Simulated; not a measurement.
# Calculations on RuN

### Relaxation

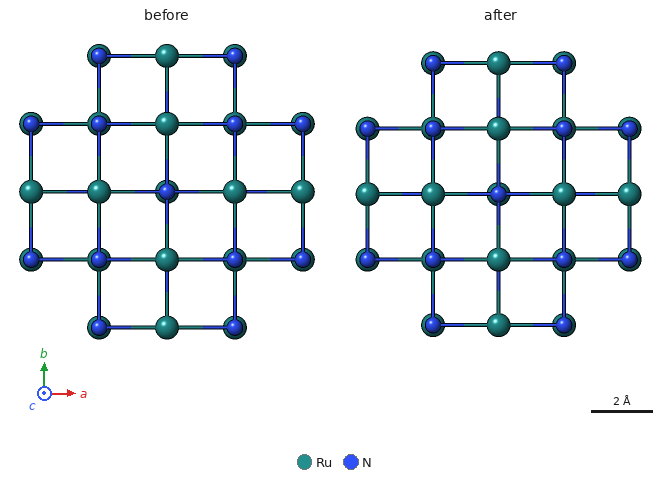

The structure of crystalline RuN (a generated structure, set up in Fm-3m) before (left) and after (right) a relaxation, at one scale.

Style: ball-and-stick. Shown: the conventional cell (4 times the calculation's cell), along the c axis. Lengths and directions refer to the drawn axes.

Case: cell and atoms relaxed from a first guess.

All numbers below come from an electronic-structure code, DFT, PBE, PAW with the program's default frozen-core files, scalar-relativistic.

Input file:
```yaml
crystal:
  lattice:
    - [0.0, 2.2322827293, 2.2322827293]
    - [2.2322827293, 0.0, 2.2322827293]
    - [2.2322827293, 2.2322827293, 0.0]
  atoms:
    - { symbol: Ru, position: [0.0, 0.0, 0.0] }
    - { symbol: "N", position: [0.5, 0.5, 0.5] }
kpoints:
  mp_grid: { grid: [14, 14, 14] }
scf:
  occupations: { method: fermi_dirac, width: 0.08 }
hamiltonian:
  xc: pbe
  pseudopotentials: { kind: paw }
output:
  forces: true
  stress: true
relax:
  f_tol: 0.005
  max_steps: 80
  cell: {}
```

Question: What changed between the two?

Answer: The atoms keep their places relative to the cell (all moves are under 0.005 Å). Cell: a = b = c 4.465 → 4.305 Å (−3.6 %). Volume −10.3 %. Near-neighbour distances that change, for instance: Ru1–N2 2.232 → 2.153 Å. The space group stays Fm-3m (No. 225). The energy falls by 0.202 eV per cell of the calculation in 4 accepted moves (6 points after the start). All forces vanish by symmetry, so only the cell relaxes. The pressure goes from −25.33 to 0.00 GPa. At 2 points the geometry stayed and the basis and grid were re-selected for the new cell (energy shift of 4.5 meV per cell of the calculation at most each time). The run took roughly 21 core-seconds on a shared host.

### A change

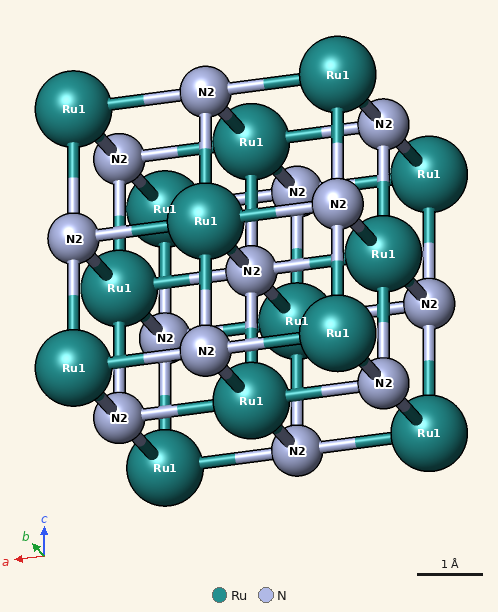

Reference structure: solid RuN (a generated structure, set up in Fm-3m). The picture is a ball-and-stick view of the conventional cell (4 times the calculation's cell), seen from a free direction. Lengths and directions refer to the drawn axes.

Method: DFT, r2SCAN, PAW with the program's default frozen-core files, scalar-relativistic. Settings: plane-wave cutoff 500 eV; k-point mesh 14 × 14 × 14; occupations fermi dirac; smearing width 0.08 eV; no spin polarisation.

Now this is done to it. All lengths are scaled by +1.3 % (volume +4.0 %), the atoms keeping their fractional coordinates. No relaxation follows.

> What does the calculation give for the changed structure?

It costs 24.3 meV per atom. Pressure: −3.8 GPa before, −14.7 GPa after. All forces vanish by symmetry. Some distances before and after: N–Ru 2.153 → 2.181 Å. The space group stays Fm-3m (No. 225).

### A change

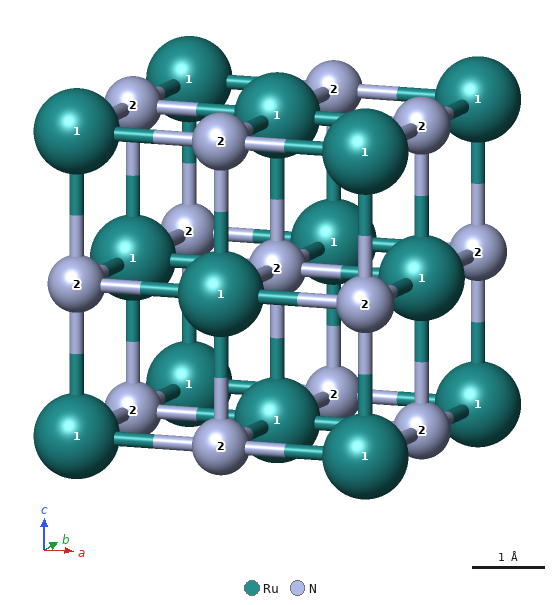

This is solid RuN (a generated structure, set up in Fm-3m). Style: ball-and-stick. Shown: the conventional cell (4 times the calculation's cell), slightly off an axis. Lengths and directions refer to the drawn axes.

Computed with DFT, LDA, PAW with the program's default frozen-core files, scalar-relativistic. Settings: plane-wave cutoff 420 eV; k-point mesh 14 × 14 × 14; occupations fermi dirac; smearing width 0.08 eV; no spin polarisation.

Now this is done to it. All lengths are scaled by +1.3 % (volume +4.0 %), the atoms keeping their fractional coordinates. No relaxation follows.

**What is the effect?**

The energy rises by 57.2 meV per atom. Pressure: −17.6 GPa before, −27.4 GPa after. All forces vanish by symmetry. Some distances before and after: N–Ru 2.153 → 2.181 Å. The space group stays Fm-3m (No. 225).
